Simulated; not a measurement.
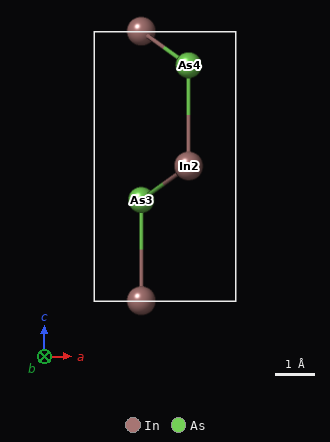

Figure 1. The structure (ball-and-stick view of the cell of the calculation, along the b axis; atoms are numbered from 1 in the order of the input). Near neighbours in the crystal (not all of them lie inside the picture): In has 4 As at 2.62 to 2.63 Å; As has 4 In at 2.62 to 2.63 Å.

# Two runs on InAs

System: InAs (P6₃mc, 4 atoms in the cell).
Method of run 1: DFT, PBE, norm-conserving pseudopotentials, the program's default files, scalar-relativistic, no spin polarisation.

Text and figures count atoms from 1; the logs count them from 0 in places.

## Input file, run 1
```yaml
crystal:
  lattice:
    - [4.2750526212, 0.0, 0.0]
    - [-2.1375263106, 3.7023041724, 0.0]
    - [0.0, 0.0, 7.0319429025]
  atoms:
    - { symbol: In, position: [0.3333333333, 0.6666666667, 0.000972873] }
    - { symbol: In, position: [0.6666666667, 0.3333333333, 0.500972873] }
    - { symbol: As, position: [0.3333333333, 0.6666666667, 0.375027127] }
    - { symbol: As, position: [0.6666666667, 0.3333333333, 0.875027127] }
kpoints:
  mp_grid: { grid: [9, 9, 5] }
scf:
  occupations: { method: fermi_dirac, width: 0.05 }
hamiltonian:
  xc: pbe
  pseudopotentials: { kind: nc }
output:
  forces: true
  stress: true
  eigenvalues: true
```

Command:
```bash
dft run input.yaml --threads 1 --pin off --max-ram 3072MiB --backend cpu --events-out ev --progress --plain --runs-dir out
```

Hardware: 1 thread of Intel Xeon (Sapphire Rapids), 64 GiB of memory available, shared host.

## Output, shortened to warnings, some set-up lines, iterations and results (run 1)
```
Basis set: ecut = 1142.878222 eV, 9837 PW (Γ), exchange–correlation on 96×96×160 points (8 copies of the dense FFT grid, shifted against one another)
Symmetry: 12 space group operations
k-points: 36 of 405 (time reversal used)
Initial density: superposition of atomic densities (chi_scale 0.1, normalization cell, long waves kept (reshape's long-wave potential 0.00 eV rms))
[...]
SCF iter   1: F=—  HF=-9388.770949 eV  |F-HF|=—  |Δ(HF+E_count)|=         —  Δρ=2.94e-2  dr2=7.46e-1  ethr=3.10e-3  ⟨swp⟩=7.1  Hψ=5145  notcnv=0
SCF iter   2: F=—  HF=-9388.652634 eV  |F-HF|=—  |Δ(HF+E_count)|=   1.18e-1  Δρ=1.62e-2  dr2=2.65e-1  ethr=1.33e-3  ⟨swp⟩=1.5  Hψ=1540  notcnv=0  defer=3
SCF iter   3: F=—  HF=-9388.617445 eV  |F-HF|=—  |Δ(HF+E_count)|=   3.52e-2  Δρ=2.91e-3  dr2=5.97e-3  ethr=4.73e-4  ⟨swp⟩=3.0  Hψ=2366  notcnv=0  defer=45
SCF iter   4: F=—  HF=-9388.620734 eV  |F-HF|=—  |Δ(HF+E_count)|=   3.29e-3  Δρ=1.15e-3  dr2=7.72e-4  ethr=1.07e-5  ⟨swp⟩=2.0  Hψ=2324  notcnv=0  defer=45
SCF iter   5: F=—  HF=-9388.621016 eV  |F-HF|=—  |Δ(HF+E_count)|=   2.81e-4  Δρ=2.63e-4  dr2=8.39e-5  ethr=1.38e-6  ⟨swp⟩=2.0  Hψ=2188  notcnv=0  defer=45
SCF iter   6: F=—  HF=-9388.621426 eV  |F-HF|=—  |Δ(HF+E_count)|=   4.10e-4  Δρ=1.23e-4  dr2=7.84e-6  ethr=1.50e-7  ⟨swp⟩=2.1  Hψ=1846  notcnv=0  defer=45
SCF iter   7: F=—  HF=-9388.621431 eV  |F-HF|=—  |Δ(HF+E_count)|=   5.84e-6  Δρ=3.30e-5  dr2=9.40e-7  ethr=1.40e-8  ⟨swp⟩=2.8  Hψ=2273  notcnv=0  defer=45
SCF iter   8: F=-9388.621432 eV  HF=-9388.621432 eV  |F-HF|=1.17e-7  |Δ(HF+E_count)|=   5.62e-7  Δρ=8.38e-6  dr2=6.30e-8  ethr=1.79e-10  ⟨swp⟩=15.2  Hψ=9835  notcnv=0
SCF 1 converged in 8 iterations: F = -9388.621432 eV  dr2 = 6.30e-8
SCF converged after 8 iterations
Free energy (F): -9388.621432 eV
Harris-Foulkes:  -9388.621432 eV  (|F-HF|=1.17e-7)
Internal energy: -9388.620666 eV  (E = F + TS)
E sigma→0 (E₀):  -9388.621049 eV
Entropy (-TS):   -0.000766 eV (-0.191 meV/atom)
Fermi energy:    8.109494 eV
--- Per-component energies (eV) ---
  E_band       = -615.596423
  E_kinetic    = 6424.536740
  E_local      = -8194.265098  (includes V_loc(G=0)·N_el)
  E_nonlocal   = -3070.180439
  E_hartree    = 2864.436297
  E_xc         = -2384.831802
  E_vxc        = -1504.565247  (∫ρ·V_xc dr)
  E_ewald      = -5028.316364
  E_smearing   = -0.000766  (= −TS)
  E_closure    = -0.000000  (closes the sum)
  Σ components = -9388.621432   (vs F -9388.621432, Δ=0.00e0)
--- Forces (eV/Å), atoms counted from 1 ---
  atom   1  In     0.00000000    -0.00000000     0.00058360
  atom   2  In    -0.00000000     0.00000000     0.00058360
  atom   3  As     0.00000000    -0.00000000    -0.00054858
  atom   4  As     0.00000000     0.00000000    -0.00054858
  max |Σ_I F_I| component: 7.01e-5 eV/Å
--- Stress (GPa, compression-positive) ---
        3.524849       0.000000       0.000000
       -0.000000       3.524849      -0.000000
       -0.000000       0.000000       3.521588
  P = ⅓ Tr σ = 3.5238 GPa (35.238 kbar)
```

For run 2 the input was changed thus:
```diff
-  occupations: { method: fermi_dirac, width: 0.05 }
+  occupations: { method: methfessel_paxton, width: 0.001 }
+basis:
+  xc_grid: 3
+  ecutrho_ratio: 6
```

How does run 2 compare with run 1?

The free energy of run 2 is 0.12 meV per atom higher, the joint effect of these numerical settings. The number of SCF iterations is the same.

## Output, shortened to warnings, some set-up lines, iterations and results (run 2)
```
Basis set: ecut = 1142.878222 eV, 9837 PW (Γ), exchange–correlation on 180×180×288 points (27 copies of the dense FFT grid, shifted against one another)
Symmetry: 12 space group operations
k-points: 36 of 405 (time reversal used)
Initial density: superposition of atomic densities (chi_scale 0.1, normalization cell, long waves kept (reshape's long-wave potential 0.00 eV rms))
[...]
SCF iter   1: F=—  HF=-9388.771645 eV  |F-HF|=—  |Δ(HF+E_count)|=         —  Δρ=2.94e-2  dr2=7.47e-1  ethr=3.10e-3  ⟨swp⟩=7.4  Hψ=5242  notcnv=0
SCF iter   2: F=—  HF=-9388.617070 eV  |F-HF|=—  |Δ(HF+E_count)|=   1.55e-1  S|Δr|=    0.00e0  Δρ=9.07e-3  dr2=4.75e-2  ethr=1.33e-3  ⟨swp⟩=3.0  Hψ=2687  notcnv=0  defer=49
SCF iter   3: F=—  HF=-9388.620810 eV  |F-HF|=—  |Δ(HF+E_count)|=   3.74e-3  S|Δr|=    0.00e0  Δρ=2.06e-3  dr2=2.74e-3  ethr=8.48e-5  ⟨swp⟩=2.6  Hψ=2002  notcnv=0  defer=49
SCF iter   4: F=—  HF=-9388.621143 eV  |F-HF|=—  |Δ(HF+E_count)|=   3.33e-4  S|Δr|=    0.00e0  Δρ=7.38e-4  dr2=5.40e-4  ethr=4.89e-6  ⟨swp⟩=3.2  Hψ=2492  notcnv=0  defer=49
SCF iter   5: F=—  HF=-9388.621040 eV  |F-HF|=—  |Δ(HF+E_count)|=   1.02e-4  S|Δr|=    0.00e0  Δρ=2.34e-4  dr2=5.15e-5  ethr=9.64e-7  ⟨swp⟩=3.2  Hψ=2150  notcnv=0  defer=49
SCF iter   6: F=—  HF=-9388.620943 eV  |F-HF|=—  |Δ(HF+E_count)|=   9.78e-5  S|Δr|=    0.00e0  Δρ=6.35e-5  dr2=3.35e-6  ethr=9.19e-8  ⟨swp⟩=4.2  Hψ=2286  notcnv=0  defer=49
SCF iter   7: F=—  HF=-9388.620944 eV  |F-HF|=—  |Δ(HF+E_count)|=   1.85e-6  S|Δr|=    0.00e0  Δρ=1.36e-5  dr2=1.47e-7  ethr=5.99e-9  ⟨swp⟩=3.4  Hψ=3183  notcnv=0  defer=49
SCF iter   8: F=-9388.620944 eV  HF=-9388.620944 eV  |F-HF|=2.31e-9  |Δ(HF+E_count)|=   2.56e-8  S|Δr|=    0.00e0  Δρ=2.91e-6  dr2=7.31e-9  ethr=1.79e-10  ⟨swp⟩=16.4  Hψ=6597 …
SCF 1 converged in 8 iterations: F = -9388.620944 eV  dr2 = 7.31e-9
SCF converged after 8 iterations
Stability not checked: this state was not tested for a lower state beside it, because cold or Methfessel-Paxton smearing, or corrected tetrahedra, fill the levels in a way that the test cannot read (fill_not_monotonic; see scf.lower_state_search)
Free energy (F): -9388.620944 eV
Harris-Foulkes:  -9388.620944 eV  (|F-HF|=2.31e-9)
Internal energy: -9388.620943 eV  (E = F + TS)
E sigma→0 (E₀):  -9388.620944 eV
Entropy (-TS):   -0.000001 eV (-0.000 meV/atom)
Fermi energy:    8.066208 eV
Step filling:    the computed levels leave a gap of 0.0000 eV = 0.0 smearing widths at the electron count; against every level under it full and every level over it empty, smearing changes F+E_penalty+E_count by -1.39e-3 meV and its σ→0 estimate by -1.04e-3 meV
--- Per-component energies (eV) ---
  E_band       = -615.601423
  E_kinetic    = 6424.537275
  E_local      = -8194.266478  (includes V_loc(G=0)·N_el)
  E_nonlocal   = -3070.180810
  E_hartree    = 2864.437283
  E_xc         = -2384.831849
  E_vxc        = -1504.565329  (∫ρ·V_xc dr)
  E_ewald      = -5028.316364
  E_smearing   = -0.000001  (= −TS)
  E_closure    = 0.000000  (closes the sum)
  Σ components = -9388.620944   (vs F -9388.620944, Δ=0.00e0)
--- Forces (eV/Å), atoms counted from 1 ---
  atom   1  In     0.00000000    -0.00000000     0.00116895
  atom   2  In    -0.00000000     0.00000000     0.00116895
  atom   3  As     0.00000000    -0.00000000    -0.00118270
  atom   4  As    -0.00000000     0.00000000    -0.00118270
  max |Σ_I F_I| component: 2.75e-5 eV/Å
--- Stress (GPa, compression-positive) ---
        3.524491       0.000000       0.000000
       -0.000000       3.524491       0.000000
        0.000000       0.000000       3.522041
  P = ⅓ Tr σ = 3.5237 GPa (35.237 kbar)
```

## The two runs side by side

```tsv
quantity	run 1	run 2
outcome	converged	converged
free energy per atom (eV)	−2347.1554	−2347.1552
pressure (GPa)	3.52	3.52
largest force (eV/Å)	0.001	0.001
SCF iterations	8	8
irreducible k-points	36	36
plane waves at Γ	9837	9837
wall time (shared host)	35 s	39 s
```
